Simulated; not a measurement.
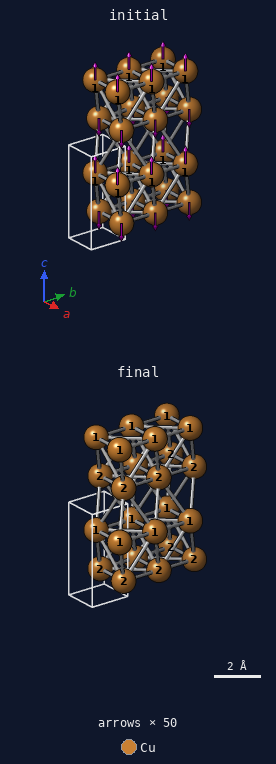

The structure of crystalline Cu (a generated structure, set up in P-3m1) (coarse preliminary run) before (top) and after (bottom) a relaxation, at one scale. The purple arrows give the displacements (the part carried along by the change of the cell is left out), magnified 50 times.

Style: ball-and-stick. Shown: the cell of the calculation, repeated 2 × 3 × 2 with one cell outlined, slightly off an axis.

Theory: DFT PBE, scalar-relativistic, plane waves, PAW. Settings: plane-wave cutoff 420 eV; k-point mesh 6 × 6 × 4; occupations gaussian; smearing width 0.1 eV; no spin polarisation; cell and atoms relaxed; force threshold 0.04 eV/Å; at most 70 steps.

Summarise the run.

The largest moves relative to the cell, 0.017 Å, are those of Cu1 and Cu2. Cu1 goes along +c. The drawn cell changes as follows: a = b 2.479 → 2.582 Å (+4.2 %), c 4.171 → 4.158 Å (−0.3 %); the volume changes by +8.2 %. Some distances before and after: Cu1–Cu1 2.479 → 2.582 Å, Cu1–Cu2 2.501 → 2.558 Å. The space group (tolerance 0.01 Å) goes from P-3m1 (No. 164) to P6_3/mmc (No. 194). Over 3 accepted moves (4 points after the start) the energy falls by 97.3 meV per cell of the calculation. Largest force component: 0.3 eV/Å at the start, 0.0035 eV/Å at the end. The pressure goes from 13.60 to 0.08 GPa. The SCF was repeated once at an unchanged geometry on a basis and grid sized afresh for the cell, which shifted the energy by 1.1 meV per cell of the calculation at most. The run took 11 s on 1 thread of Intel(R) Xeon(R) Processor @ 2.50GHz (Skylake/Cascade Lake), on a shared host, peak memory 0.31 GiB.

Limits of the set-up: the k-point mesh may be coarse for a cell with partly filled bands.
